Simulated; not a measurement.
System: LaSi₂Ir₂.

```
La Ir Si
1.0
     4.17718    0.00000    0.00000
     0.00000    4.17718    0.00000
     0.00000    0.00000   10.58331
La Ir Si
2 4 4
Direct
  0.00000 0.00000 0.00000
  0.50000 0.50000 0.50000
  0.00000 0.50000 0.25000
  0.50000 0.00000 0.75000
  0.50000 0.00000 0.25000
  0.00000 0.50000 0.75000
  0.00000 0.00000 0.36980
  0.50000 0.50000 0.86980
  0.00000 0.00000 0.63020
  0.50000 0.50000 0.13020
```

Space group I4/mmm; started from the ThCr2Si2 prototype; changed on purpose from its base cell (volume × 1.040); computed pressure about −5 GPa in this cell.

Computed with DFT PBE, spin-orbit coupling, plane waves, PAW.

Predict the valence pseudo-density and electron localisation function between the atoms.

Answer. Si–Ir (2.44 Å): ρ is about 0.58 e/Å³ halfway; the ELF peaks at about 0.70 in the valence shell of Si, 0.9 Å from its nucleus, and is about 0.45 at the midpoint.
La–Ir (3.37 Å): ρ at the midpoint is about 0.16 e/Å³; the ELF is about 0.20 at the midpoint; no localised pair shows between them.

Metal or insulator at this level of theory?

Answer. It has no gap at the Fermi level in this calculation.

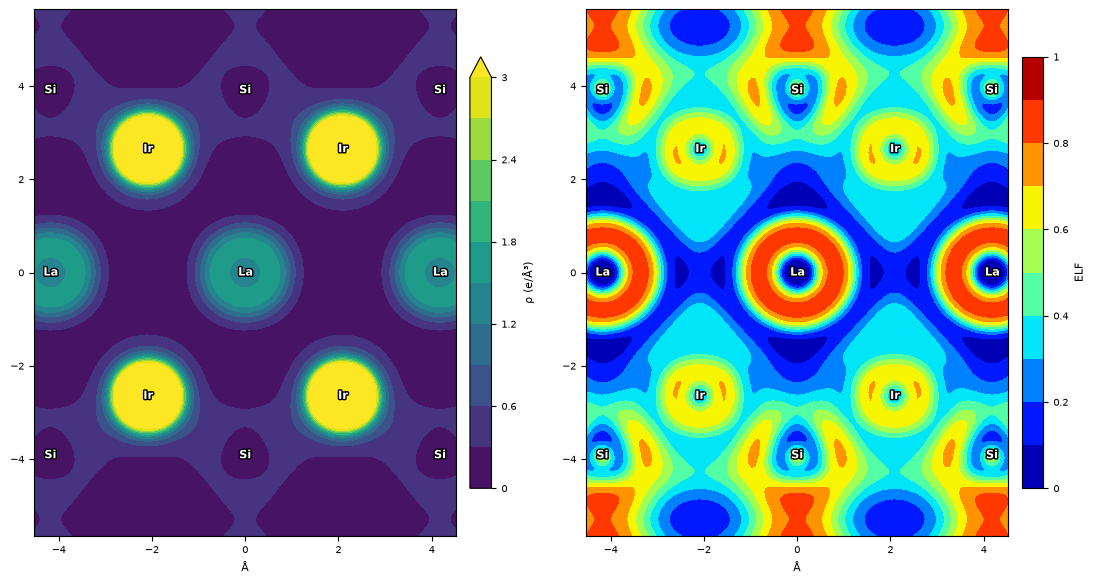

Computed valence pseudo-density and electron localisation function on the (100) plane of the conventional cell, in this order. 

The density is the valence pseudo-density of a PAW calculation; it isn't the true density close to the nuclei.

Time and hardware: the PBE fixed-volume relaxation with spin-orbit coupling behind this (5 atoms in its input) took 2.1 min on 4 threads of Intel Xeon Platinum 8488C (Sapphire Rapids), with a peak memory of 1.5 GiB. The command was `dft run input.yaml --threads 4 --pin off --max-ram 8192MiB --backend cpu --events-out ev --progress --plain --runs-dir out`. The host was shared, and the program was a development build.
